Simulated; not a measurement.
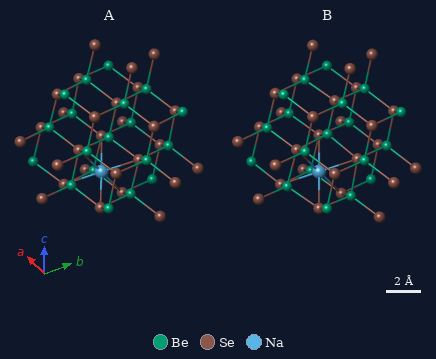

Two geometries of a defect cell of composition Be32Se32Na (cell charge +1), drawn at one scale. One is the start of a relaxation, the other its converged end. A ball-and-stick model of the atoms within 5.8 Å of the atom that moves most (axes of the cell of the calculation (origin shifted)), seen from a free direction.

All numbers below come from an electronic-structure code, DFT, PBEsol, PAW, plane waves. Settings: plane-wave cutoff 420 eV; k-point mesh 1 × 1 × 1; mesh shifted by (0.25, 0.25, 0.25); no spin polarisation; atoms relaxed in a fixed cell; force threshold 0.03 eV/Å; at most 80 steps.

> Which of the two is the end point?

Structure B is the relaxed one. The energy falls by 1.290 eV per cell of the calculation in 4 accepted moves (5 points after the start). Largest force component: 1.5 eV/Å at the start, 0.0056 eV/Å at the end. The line search rejected the trial step at point 4 of the run, counted from 0. The atom that moves furthest is a Be atom (0.22 Å along [3 3 2]). By element the largest moves are Be 0.22 Å, Se 0.15 Å, Na 0.03 Å. The cell doesn't change. Some distances before and after: Be–Na 2.183 → 2.405 Å, Be–Na 2.224 → 2.404 Å, Be–Se 2.172 → 2.320 Å, Be–Se 2.268 → 2.129 Å. Among the angles between lasting bonds that change: Be–Se–Be 107.7° → 115.2°, Be–Se–Be 108.8° → 115.2°, Se–Be–Se 107.8° → 112.4°.

Limits of the set-up: the cell is charged, on a uniform background, and energies carry no finite-size correction.

Cost: a run of the PBEsol relaxation behind this (65 atoms in its input) needed 4.7 s of wall time on one NVIDIA GB200 GPU, with 8 threads of Arm Neoverse V2. Command: `dft run in.yaml --threads 8 --pin off --max-ram 118750MiB --runs-dir r --events-out ev --progress --plain --backend cuda --devices 0, --max-vram 170GiB`. The host was shared, and the program was a development build.
